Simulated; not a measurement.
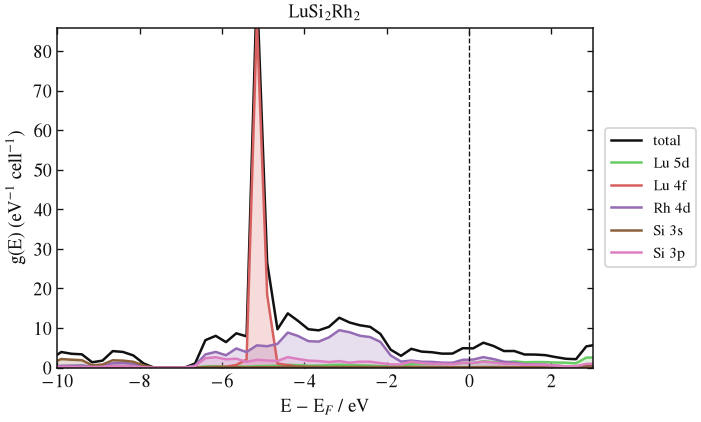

What does this figure show?

Density of states of LuSi$_{2}$Rh$_{2}$, space group P1, 10 atoms in the cell, a distorted cell. DFT with PBE, PAW plane waves, no spin polarisation, 4×5×3 k mesh, 420 eV cutoff, Fermi-Dirac smearing of 0.1 eV. Energies are counted from the Fermi level. The partial curves are projected on Löwdin-orthogonalised atomic shells.

It is a metal. The density of states at the Fermi level is about 4.9 per eV and cell (mean within 0.25 eV), or 0.49 per atom. By projected weight, the states within 0.3 eV of the Fermi level are Rh 4d (45 %), Si 3p (25 %) and Lu 5d (25 %). Over the range shown, the centre of the Lu 4f weight lies 5.1 eV below the Fermi level, and the shell is essentially full.

The atoms aren't at rest in this cell (largest force 7.9 eV/Å), so the relaxed material can differ. The cell is at 17 GPa in this functional. Spin-orbit coupling is left out, which matters for Lu.

Time and hardware: the run behind this (10 atoms in its input) took 1.7 min on 2 threads (processor not recorded). The program was a development build.
